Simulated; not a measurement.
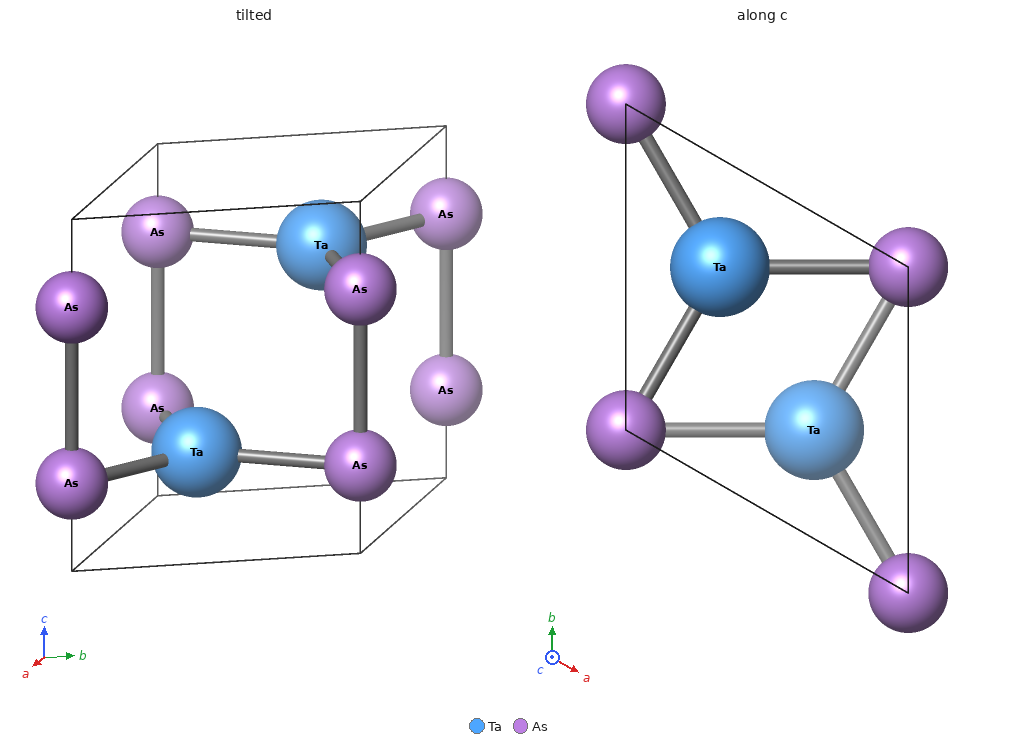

Ball-and-stick representation of a periodic structure, projected slightly off an axis and along the c axis. Lines trace the edges of the conventional unit cell. Cell: a = 4.32 Å, b = 4.32 Å, c = 5.33 Å, α = 90.00°, β = 90.00°, γ = 120.00°.

The starting point was a random cell made by a generator, so it need not be a real form of the compound. Earlier steps of the study, as a rule a relaxation of our own, may have changed the cell and positions, so they can lie some per cent off the listed ones. It went into a calculation with the program.

Characterise what is shown.

The material is TaAs. Space group: P6_3/mmc (No. 194). Lattice: primitive hexagonal. Atoms per cell: 4 (2 Ta, 2 As). The Ta atoms are each bonded to three As in a trigonal planar arrangement at about 2.5 Å. Each As atom has three Ta and two As in a distorted trigonal bipyramidal arrangement (about 2.5 Å to Ta, 2.7 Å to As) around it. Some metal-metal contacts may not be counted. The bonds build a three-dimensional framework.

The numbers come from an electronic-structure code, DFT PBE, scalar-relativistic, plane waves, PAW, using a 420 eV plane-wave basis, a 12×12×10 sampling of the Brillouin zone, Gaussian smearing of 0.1 eV, no spin polarisation.

What does the calculation say: metal or gapped?

No gap: in this calculation bands cross the Fermi level.

What are the atomic charges by Bader's partition?

Ta +0.86 e; As -0.86 e.

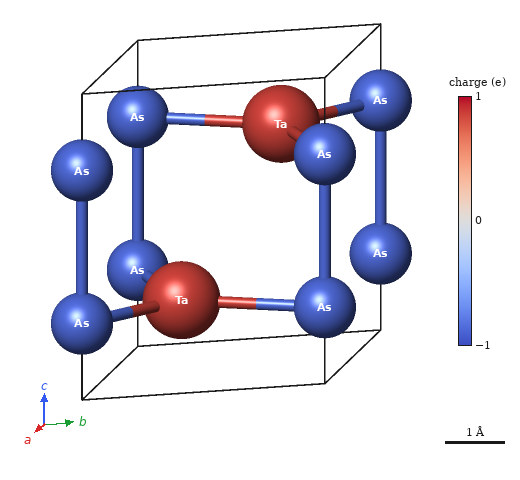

The atoms coloured by those charges. The run's cell of 4 atoms is drawn.

Can this geometry be taken as optimised?

Yes. All forces vanish to within 0.01 eV/Å. The pressure is 0.0 GPa, close to zero.

The PBE single point behind this (4 atoms in its input) took 2 min of wall time on one thread of AMD EPYC 7B13 (Zen 3), with a peak memory of 0.69 GiB. Launch command: `dft run input.yaml --threads 1 --pin off --max-ram 2560MiB --backend cpu --events-out ev --progress --plain --runs-dir out`. The host was shared with other jobs. The program was a development build.
